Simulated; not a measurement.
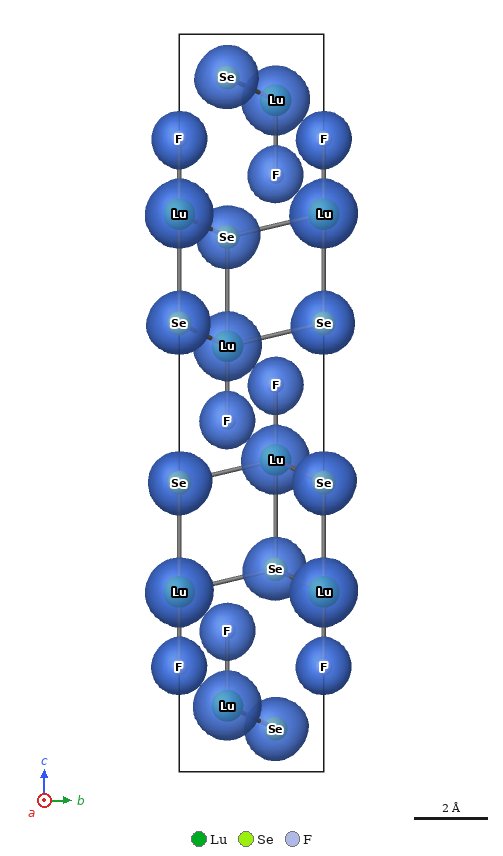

*LuSeF. Isosurface of the valence electron density at 0.8 e/Å³ (blue), seen along the a axis. Sticks mark near contacts.*

Space group R-3m; a structure from a database of computed crystals, not necessarily the ambient phase; started from the YOF-166 prototype, which need not be the ambient phase.

These are results of an electronic-structure code, DFT, r2SCAN+rVV10, plane waves, PAW, not measurements.

Input

```
crystal:
  lattice:
    - [2.2940705941, 1.3244822735, 6.7655493133]
    - [-2.2940705941, 1.3244822735, 6.7655493133]
    - [0.0, -2.6489645517, 6.7655493124]
  atoms:
    - { symbol: Lu, position: [0.7561877164, 0.7561877164, 0.7561877164] }
    - { symbol: Lu, position: [0.2438122836, 0.2438122836, 0.2438122836] }
    - { symbol: Se, position: [0.6080676373, 0.6080676373, 0.6080676373] }
    - { symbol: Se, position: [0.3919323627, 0.3919323627, 0.3919323627] }
    - { symbol: F, position: [0.1418245422, 0.1418245422, 0.1418245422] }
    - { symbol: F, position: [0.8581754578, 0.8581754578, 0.8581754578] }
kpoints:
  mp_grid: { grid: [8, 8, 8] }
  band_path:
    path:
      - [0.0, 0.0, 0.0]
      - [0.5, 0.5, 0.5]
      - [0.8077830974, 0.1922169026, 0.5]
      - [0.5, -0.1922169026, 0.1922169026]
      - [0.5, 0.0, 0.0]
      - [0.3461084513, -0.3461084513, 0.0]
      - [0.6538915487, 0.0, 0.3461084513]
      - [0.5, 0.0, 0.5]
    npoints: 1
hamiltonian:
  xc: r2scan
  dispersion: rvv10
scf:
  occupations: { method: fermi_dirac, width: 0.03 }
  n_extra_bands: 5
output:
  forces: true
  stress: true
  eigenvalues: true
  write_density: true
  write_potential: true
  elf: true
  volumetric_format: npy
```

Run with:

```sh
dft run input.yaml --threads 2 --pin off --max-ram 2211MiB --backend cpu --events-out ev --progress --plain --runs-dir out
```

Below, planes, directions and counts refer to the conventional cell (a = 4.59 Å, b = 4.59 Å, c = 20.30 Å, α = 90.00°, β = 90.00°, γ = 120.00°).

> How is the density connected at this value?

At this value the density breaks into separate islands; it holds about 80 % of the electrons treated as valence. It bridges none of the near contacts. It is pinched off along the shortest Lu–F (2.07 Å), Lu–Se (2.72 Å) and Lu–Se (3.01 Å) contacts. On the grid the lowest density along these lines, outside the cores, is 0.61 e/Å³ (Lu–F, 2.07 Å), 0.34 e/Å³ (Lu–Se, 2.72 Å) and 0.19 e/Å³ (Lu–Se, 3.01 Å).

Timing: the r2SCAN+rVV10 single point behind this (6 atoms in its input) took 86 s of wall time on 2 threads of Intel Xeon at 2.5 GHz (Skylake/Cascade Lake), with a peak memory of 1.1 GiB. The host was shared, so the time is rough. The program was a development build.
